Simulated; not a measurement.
The input:

```
crystal:
  lattice:
    - [3.5100982963, 0.0, 0.0]
    - [-1.7550491481, 3.0398342944, 0.0]
    - [0.0, 0.0, 32.0]
  atoms:
    - { symbol: W, position: [0.0, 0.0, 0.5] }
    - { symbol: Te, position: [0.3333333333, 0.6666666667, 0.5569970952] }
    - { symbol: Te, position: [0.3333333333, 0.6666666667, 0.4430029048] }
  periodic: [true, true, false]
basis:
  ecutwfc: 420
kpoints:
  mp_grid: { grid: [12, 12, 1] }
  band_path:
    path:
      - [0, 0, 0]
      - [0.5, 0, 0]
      - [0.3333333333333, 0.3333333333333, 0]
      - [0, 0, 0]
    npoints: 16
hamiltonian:
  xc: pbe
  dispersion: d3bj
scf:
  occupations: { method: gaussian, width: 0.02 }
output:
  forces: true
  stress: true
  eigenvalues: true
  populations: true
  write_density: true
  write_potential: true
  elf: true
  volumetric_format: npy
magnetization:
  noncollinear: true
  spin_orbit: true
```

Command:
```bash
dft run input.yaml --threads 1 --pin off --max-ram 2560MiB --backend cpu --events-out ev --progress --plain --runs-dir out
```

What does the potential across the slab give for the band edges against vacuum?

From the vacuum level at the right face the ionisation potential is 4.37 eV and the electron affinity 3.49 eV; the left face gives the same. The slab's gap, their difference before rounding, is 0.87 eV. The two vacuum levels agree, so the slab has no net dipole along its normal. The outermost atoms are 3.6 Å apart, which leaves 28.4 Å of vacuum in a cell 32.0 Å high.

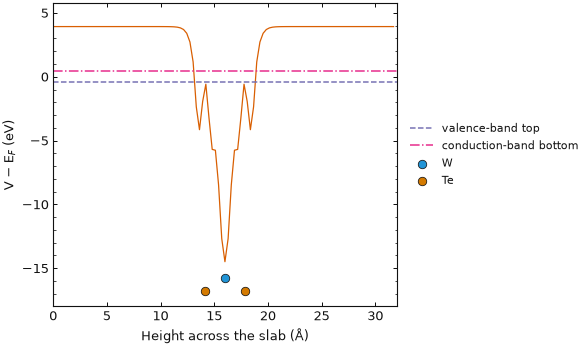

Plane-averaged electrostatic potential energy of an electron across the slab; circles at the bottom mark the heights of the atoms.

Timing: the PBE+D3(BJ) single point with spin-orbit coupling behind this (3 atoms in its input) needed 3 min on one thread of Intel Xeon 6975P-C (Granite Rapids), with a peak memory of 1.5 GiB. The host was shared with other jobs. The program was a development build.
